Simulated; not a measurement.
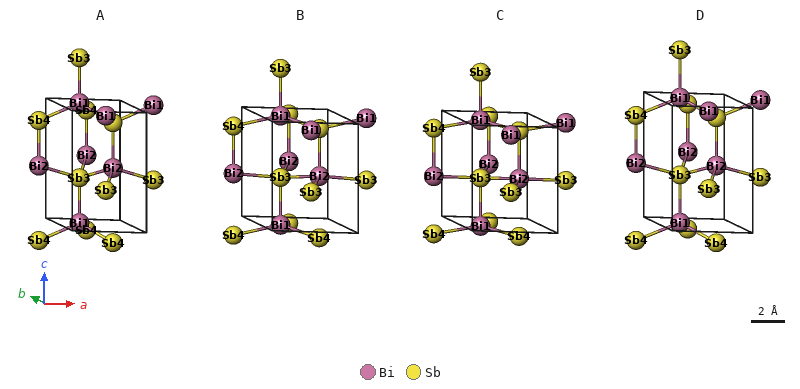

4 geometries from one relaxation of solid BiSb (built on the BeO-186 type type), in shuffled order. Style: ball-and-stick. Shown: the cell of the calculation, slightly off an axis.

These are results of DFT, PBEsol, plane waves, PAW, not measurements. Settings: plane-wave cutoff 420 eV; k-point mesh 6 × 6 × 4; occupations fermi dirac; smearing width 0.03 eV; no spin polarisation; cell and atoms relaxed; force threshold 0.01 eV/Å; at most 120 steps.

### Put them in the order of the run, from the start to the converged end.

A, D, B, C. They are steps 0, 2, 5, 14, at +1.566 eV per cell of the calculation, +0.255 eV per cell of the calculation, +88.0 meV per cell of the calculation relative to the last. After 11 accepted moves (14 points after the start) the energy has fallen by 1.566 eV per cell of the calculation. The largest force component goes from 0.16 to 0.00017 eV/Å. Pressure: 14.04 GPa at the start and 0.00 GPa at the end. The line search rejected the trial step at point 7 of the run, counted from 0. The SCF was repeated twice at an unchanged geometry on a basis and grid sized afresh for the cell, which shifted the energy by 32.7 meV per cell of the calculation at most. The largest moves relative to the cell, 0.26 Å, are those of Bi1, Bi2, Sb3 and Sb4. Sb4 goes along +c. By element the largest moves are Sb 0.26 Å, Bi 0.26 Å. The drawn cell changes as follows: a = b 4.595 → 5.295 Å (+15.2 %), c 7.464 → 6.572 Å (−11.9 %); the volume changes by +16.9 %. Near-neighbour distances that change, for instance: Bi1–Sb4 2.807 → 3.071 Å, Bi1–Sb3 2.815 → 2.990 Å. Among the angles between lasting bonds that change: Sb3–Bi1–Sb4 109.1° → 95.5°, Bi1–Sb3–Bi2 109.1° → 95.5°, Bi2–Sb3–Bi2 109.9° → 119.1°. The space group stays P6_3mc (No. 186). The run took 44 s on 2 threads of AMD EPYC 7R13 Processor (Zen 3), with other jobs on the host, peak memory 0.58 GiB.
